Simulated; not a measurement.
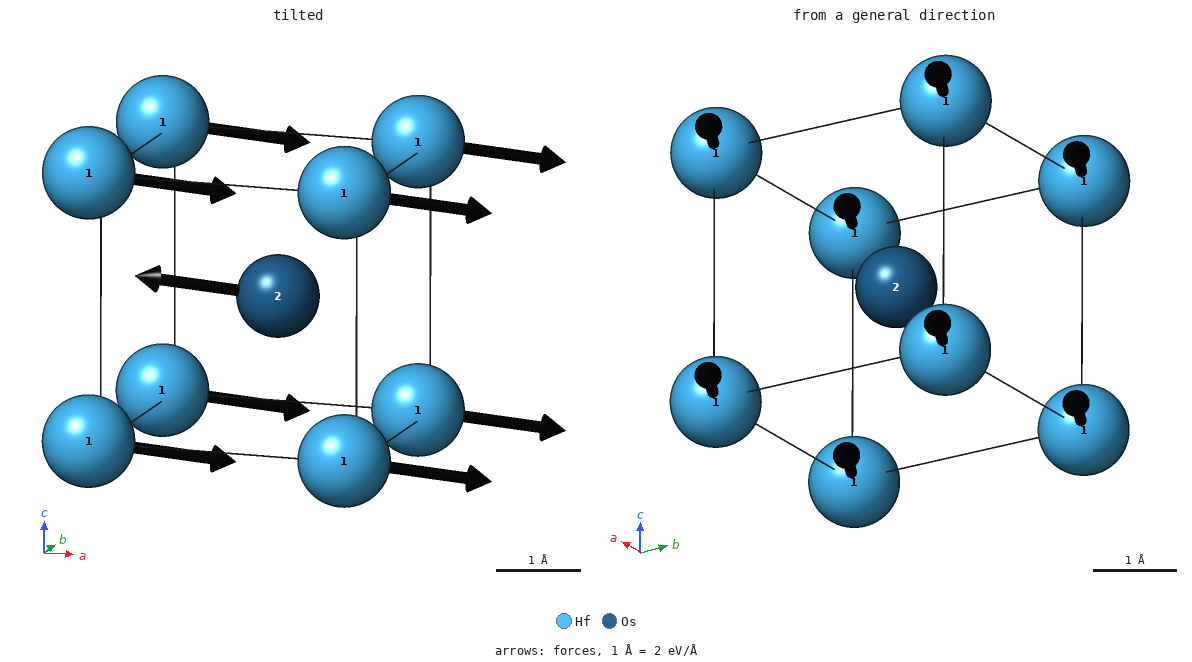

This spheres-only model is shown slightly off an axis and from a general direction. The lines enclose the simulation cell; boundary atoms appear with their images. The arrows are the computed forces on the atoms.

System: HfOs. Setup: unnamed code, DFT PBE, scalar-relativistic, plane waves, PAW; a 420 eV plane-wave basis, a 10×10×10 mesh of k-points, Gaussian smearing of 0.05 eV, no spin polarisation.

Q: Could this be the end point of a relaxation?

A: No. The atoms still feel forces of up to about 2.6 eV/Å, far above a usual threshold of 0.01 to 0.03 eV/Å.

Q: Which atom is pushed hardest?

A: Hf1 and Os2, about 2.6 eV/Å.

Provenance: a structure type known for this compound. The cell was then strained or its atoms displaced on purpose. It went into a calculation with the program.

Run time: the PBE single point behind this (2 atoms in its input) took 21 s on 2 threads (processor not recorded). The program was a development build.
